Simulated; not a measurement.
KF

```
K F
1.0
     2.88374    2.88374    0.00000
    -2.88374    2.88374    0.00000
     0.00000    0.00000    5.87080
K F
2 2
Direct
  0.00000 0.00000 0.00000
  0.50000 0.50000 0.50000
  0.50000 0.00000 0.25000
  0.00000 0.50000 0.75000
```

Space group I-4m2; started from the zincblende prototype, which need not be the ambient phase; changed on purpose from its base cell (biaxial xy strain -1.8%).

Method: DFT, PBE, plane waves, PAW.

Question: What can the converged valence pseudo-density and electron localisation function tell about the bonding?

Answer: K–F (2.51 Å): ρ is about 0.18 e/Å³ halfway; the ELF is about 0.05 at the midpoint (an ionic contact with no shared pair).

Question: Does the calculation give a band gap?

Answer: It is gapped, with a Kohn–Sham gap of 5.3 eV on the k-point mesh, an upper bound to the gap of this method.

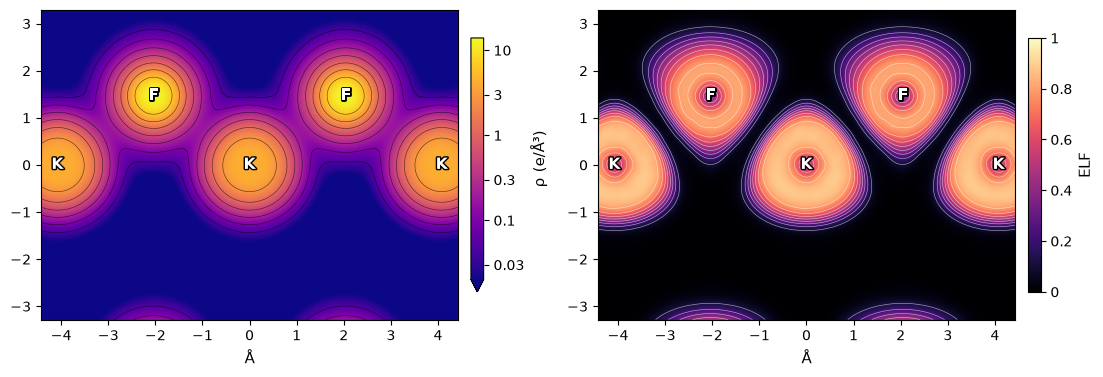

Computed valence pseudo-density and electron localisation function on the (010) plane of the conventional cell, in this order. 

Core electrons are frozen (PAW), and the valence fields are smoothed inside the atomic spheres.

Run time: the PBE single point behind this (2 atoms in its input) took 2.9 s (wall time) on 4 threads (processor not recorded). Command: `dft run input.yaml --threads 4 --pin off --max-ram 3686MiB --backend cpu --events-out ev --progress --plain --runs-dir out`. The program was a development build.
